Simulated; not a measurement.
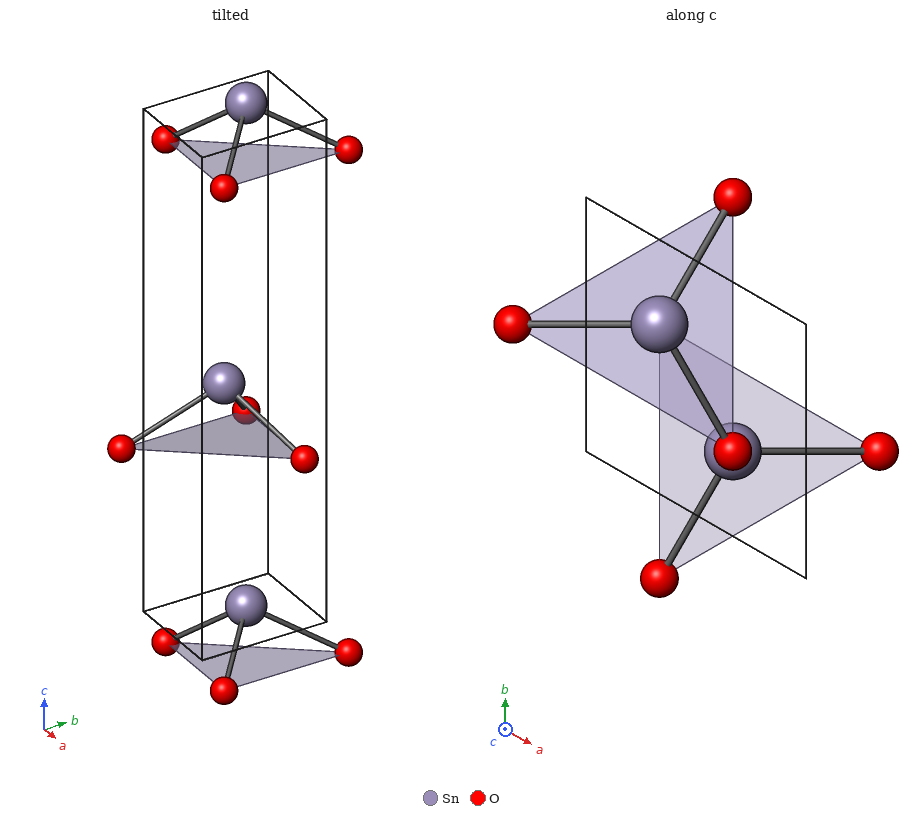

The crystal in a polyhedral representation, seen slightly off an axis and along the c axis. The frame is the conventional unit cell; atoms at its boundary are shown with their periodic copies. Some atoms of the next cells are drawn as well.

SnO, space group P6_3mc (No. 186), a = 3.30 Å, b = 3.30 Å, c = 9.22 Å, α = 90.00°, β = 90.00°, γ = 120.00°.

All computed values are from the program, G0W0 on LDA, plane waves, PAW. Settings: 420 eV cutoff, k-point mesh 6×6×2, no spin polarisation.

Is it conducting or gapped at this level?

A semiconductor with a GW gap of 2.14 eV on the k-mesh; by the Kohn–Sham levels that the GW step starts from, with a gap of 1.36 eV, indirect; the smallest direct gap is 1.68 eV.

The model was built from a structure type filled with these elements by a generator (whether the compound takes this form wasn't checked). Earlier steps of the study may have refined or changed the cell and positions. A calculation with the program used it as input.

The run behind this (4 atoms in its input) took 8.1 min of wall time on 2 threads of Arm Neoverse V1, with a peak memory of 1 GiB. The command was `dft run input.yaml --threads 2 --pin off --max-ram 3686MiB --backend cpu --events-out ev --progress --plain --runs-dir out`. The host was shared, and the program was a development build.
